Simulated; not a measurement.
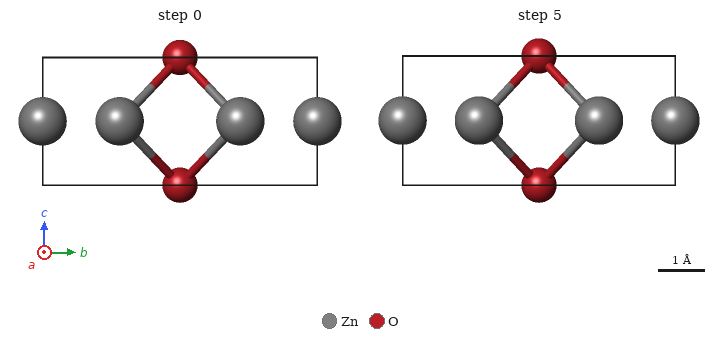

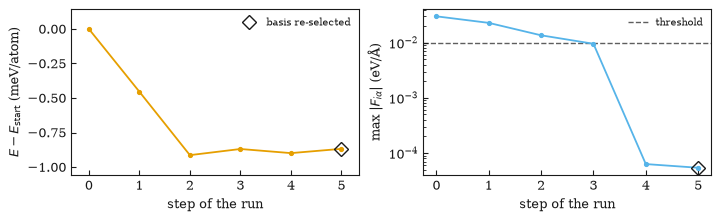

First and last geometry of a relaxation of crystalline Zn$_{5}$O (a generated structure, set up in P4/mmm), with the history of the run. The picture is a ball-and-stick view of the cell of the calculation, seen along the a axis.

Level of theory: DFT PBE, scalar-relativistic, plane waves, PAW. Settings: plane-wave cutoff 420 eV; k-point mesh 6 × 6 × 14; occupations gaussian; smearing width 0.1 eV; no spin polarisation; cell and atoms relaxed; force threshold 0.01 eV/Å; at most 80 steps.

What do the curves and the structures tell?

Answer. It converged. After 4 accepted moves (5 points after the start) the energy has fallen by 0.9 meV per atom. Largest force component: 0.03 eV/Å at the start, under 0.0001 eV/Å at the end. The pressure goes from −0.23 to 0.00 GPa. The SCF was repeated once at an unchanged geometry on a basis and grid sized afresh for the cell, which shifted the energy by less than 0.05 meV per atom at most. The largest moves relative to the cell, 0.004 Å, are those of Zn atoms. O stays in place. The drawn cell changes as follows: a = b 6.102 → 6.058 Å (−0.7 %), c 2.834 → 2.868 Å (+1.2 %); the volume changes by −0.3 %. Among the contacts that change: Zn–Zn 2.421 → 2.399 Å. The space group stays P4/mmm (No. 123). The run took 5 min on 1 thread of Intel(R) Xeon(R) Processor @ 2.50GHz (Skylake/Cascade Lake), on a shared host, peak memory 0.57 GiB.

```json
{"step": "0", "E − E(0), meV/atom": "0.00", "largest force component, eV/Å": "0.0301", "pressure, GPa": "-0.23", "volume, Å³/atom": "17.590", "note": ""}
{"step": "1", "E − E(0), meV/atom": "-0.45", "largest force component, eV/Å": "0.0229", "pressure, GPa": "-0.17", "volume, Å³/atom": "17.577", "note": ""}
{"step": "2", "E − E(0), meV/atom": "-0.91", "largest force component, eV/Å": "0.0136", "pressure, GPa": "0.07", "volume, Å³/atom": "17.509", "note": ""}
{"step": "3", "E − E(0), meV/atom": "-0.87", "largest force component, eV/Å": "0.0096", "pressure, GPa": "-0.03", "volume, Å³/atom": "17.556", "note": ""}
{"step": "4", "E − E(0), meV/atom": "-0.90", "largest force component, eV/Å": "0.0001", "pressure, GPa": "0.00", "volume, Å³/atom": "17.539", "note": ""}
{"step": "5", "E − E(0), meV/atom": "-0.87", "largest force component, eV/Å": "0.0001", "pressure, GPa": "0.00", "volume, Å³/atom": "17.539", "note": "same geometry, new basis"}
```

Limits of the set-up: without a dispersion correction the spacing of layers or molecules that only dispersion holds together is unreliable.
